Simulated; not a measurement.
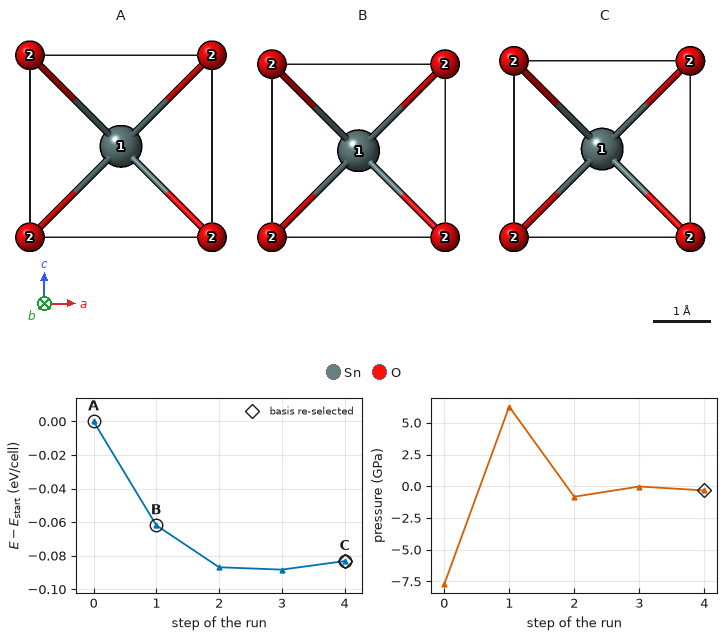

Frames of a relaxation of a crystal of SnO (a generated structure, set up in Pm-3m) (coarse preliminary run), marked on the history of the run. Style: ball-and-stick. Shown: the cell of the calculation, along the b axis.

Computed with an electronic-structure code, DFT PBE, scalar-relativistic, plane waves, PAW.

Input
```yaml
crystal:
  lattice:
    - [3.23814491, 0.0, 0.0]
    - [0.0, 3.23814491, 0.0]
    - [0.0, 0.0, 3.23814491]
  atoms:
    - { symbol: Sn, position: [0.5, 0.5, 0.5] }
    - { symbol: O, position: [0.0, 0.0, 0.0] }
basis:
  ecutwfc: 420
kpoints:
  mp_grid: { grid: [6, 6, 6] }
hamiltonian:
  xc: pbe
scf:
  occupations: { method: gaussian, width: 0.1 }
  lower_state_search: "off"
output:
  forces: true
  stress: true
  eigenvalues: true
relax:
  adjacent_minimum: "off"
  f_tol: 0.04
  max_steps: 70
  cell: { stress_tol: 0.4 }
```

Command:
```bash
dft run input.yaml --threads 1 --pin off --max-ram 2048MiB --backend cpu --events-out ev --progress --plain --runs-dir out
```

What happens along the run?

After 3 accepted moves (4 points after the start) the energy has fallen by 83.2 meV per cell of the calculation. All forces vanish by symmetry, so only the cell relaxes. Pressure: −7.73 GPa at the start and −0.33 GPa at the end. The SCF was repeated once at an unchanged geometry on a basis and grid sized afresh for the cell, which shifted the energy by 5.1 meV per cell of the calculation at most. The atoms keep their places relative to the cell (all moves are under 0.005 Å). The drawn cell changes as follows: a = b = c 3.238 → 3.139 Å (−3.1 %); the volume changes by −8.9 %. Some distances before and after: Sn1–O2 2.804 → 2.718 Å. The space group stays Pm-3m (No. 221). The run took 3.6 s on 1 thread of Intel(R) Xeon(R) Platinum 8488C (Sapphire Rapids), on a shared host, peak memory 0.34 GiB. Energy changes below include the shifts from bases selected anew. From step 0 to 1: volume −13.9 %, energy −61.9 meV per cell of the calculation. From step 1 to 4: volume +5.8 %, energy −21.3 meV per cell of the calculation.
